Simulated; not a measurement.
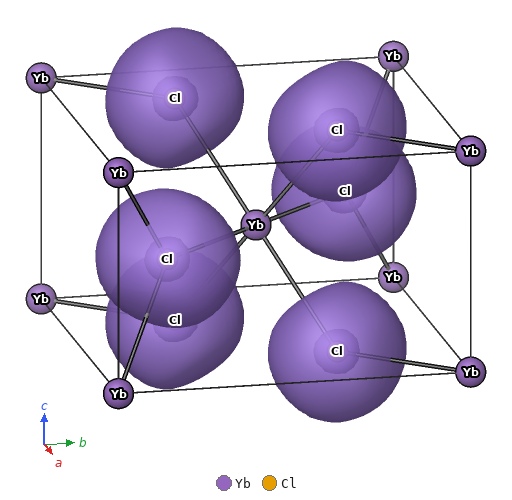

*YbCl2. Isosurface of the ELF at 0.7 (purple), seen at an oblique angle. Only the valence region is drawn (cores and ρ < 0.01 e/Å³ removed). Sticks mark near contacts.*

Space group Pnnm; a structure generated by program, which may or may not match a known phase; computed without spin polarisation.

These are results of an electronic-structure code, DFT HSE06, scalar-relativistic, plane waves, PAW, not measurements.

Core electrons are frozen (PAW), and the valence fields are smoothed inside the atomic spheres.

```
Yb Cl
1.0
     6.43439    0.00000    0.00000
     0.00000    6.55407    0.00000
     0.00000    0.00000    4.17386
Yb Cl
2 4
Direct
  0.00000 0.00000 0.00000
  0.50000 0.50000 0.50000
  0.28917 0.31529 0.00000
  0.71083 0.68471 0.00000
  0.78917 0.18471 0.50000
  0.21083 0.81529 0.50000
```

### Where are the electrons localised?

At this value the surface marks out four regions wrapped around Cl (the valence shell of each), counted in one cell of 6 atoms. Any copies at cell faces, edges or corners count once. Profiles from the grid: Yb–Cl (2.77 Å): the ELF peaks at about 0.90 in the valence shell of Cl, 0.8 Å from its nucleus, and drops to about 0.10 between the two atoms (no shared electron pair shows on this line).

### Metal or insulator at this level of theory?

It is gapped, with a Kohn–Sham gap of 3.2 eV at the computed k-points, an upper bound to the gap of this method.

The HSE06 single point behind this (6 atoms in its input) took 19 min (wall time) on 4 threads of Arm Neoverse V1, with a peak memory of 6.4 GiB. Command: `dft run input.yaml --threads 4 --pin off --max-ram 8192MiB --backend cpu --events-out ev --progress --plain --runs-dir out`. The host was shared, so the time is rough. The program was a development build.
